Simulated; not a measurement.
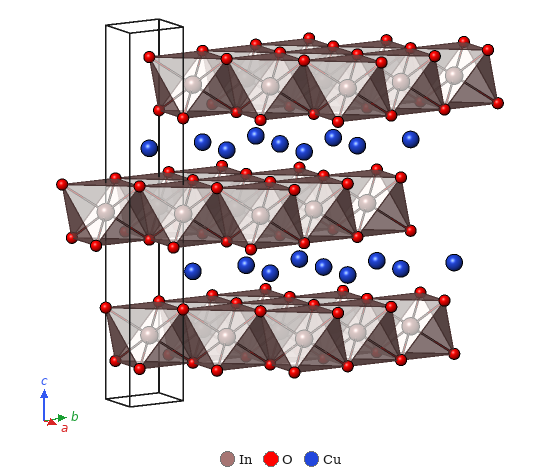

Polyhedra are drawn about In (bonds: In–O below 2.5 Å); other atoms are plain spheres.

The compound is InCuO₂ (space group R-3m, No. 166), taken as the end point of a relaxation with DFT, PBE, plane waves, PAW; the starting structure was generated, so it need not be a known form of this composition.

Sharing among the drawn polyhedra:

```
site       polyhedron  corner-sharing neighbours  edge-sharing  face-sharing  bond (Å)
  In  InO6 octahedron                          0             6             0      2.25
```

They form layers of edge-sharing octahedra parallel to (001). Their corner atoms also have Cu as close neighbours (those links are not drawn).

Cost: the PBE relaxation behind this (4 atoms in its input) took 69 s of wall time on 2 threads (processor not recorded). The program was a development build.
